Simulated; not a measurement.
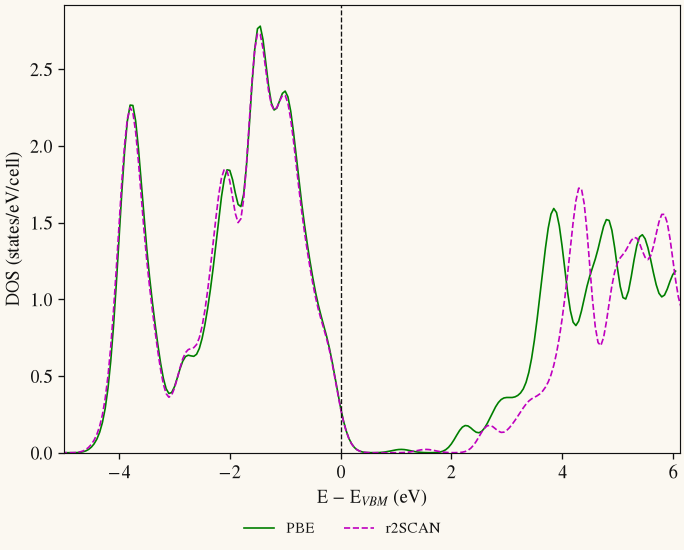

Total densities of states of CdS, space group F-43m, 2 atoms in the cell, zincblende type, by two methods on the same cell. The curves are built from the levels of the k mesh with Gaussians 0.4 eV wide, which also blur the band edges. Each is counted from its own valence-band top.

Question: How do the methods compare?

Answer: PBE gives a gap of 1.09 eV and r2SCAN gives a gap of 1.54 eV.

Settings. PBE: DFT, PBE, plane waves, PAW, no spin polarisation, 6×6×6 k mesh, 420 eV cutoff. r2SCAN: DFT, r2SCAN, plane waves, PAW, no spin polarisation, 6×6×6 k mesh, 500 eV cutoff.

Cost: of two timed runs behind this (inputs of 2 atoms), the shorter took 0.8 s of wall time and the longer 1.3 s, on 4 threads of Arm Neoverse N1 or Arm Neoverse V1. The hosts were shared, and the program was a development build.
